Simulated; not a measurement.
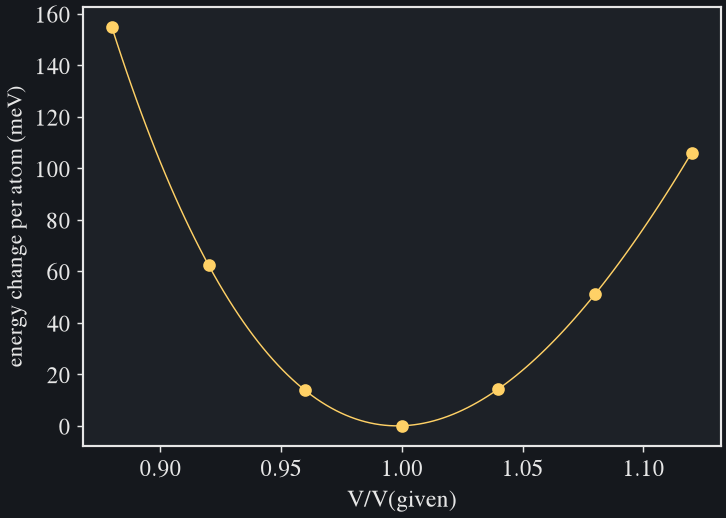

The plot gives the computed energy change per atom against V/V(given).

Computed with an electronic-structure code: plane-wave DFT, scalar-relativistic PAW made under PBE with cores redone for the functional, no dispersion; the given relaxed cell is scaled uniformly, energy at zero smearing counts from the unscaled cell, pressure at the given Fermi-Dirac smearing is positive in compression. Level: BLYP, no spin polarisation.

For which of these solids was it computed?
A. Al, P6/mmm (No. 191), 18.5 Å³/atom
B. Mn, Fm-3m (No. 225), 11.1 Å³/atom
C. Bi, Im-3m (No. 229), 34.4 Å³/atom

Answer. B, Mn: energy change per atom from 0 meV to 155 meV, V0 11.13 Å³/atom, B0 253 GPa. The others give: Al, energy change per atom from 0.00 meV to 50.75 meV, V0 18.49 Å³/atom, B0 48.3 GPa; Bi, energy change per atom from 0.00 meV to 72.05 meV, V0 34.15 Å³/atom, B0 40.7 GPa.

For Mn, limits of the calculation: held non-magnetic: a magnetic state may lie lower.

Run times: 21 timed runs behind this (BLYP equation of state) took 0.87 to 4.9 s of wall time each (median 1.3 s), on 2 threads of Arm Neoverse V1 or Arm Neoverse V2 (where recorded). Some hosts were shared, so the times are rough. The program was a development build.
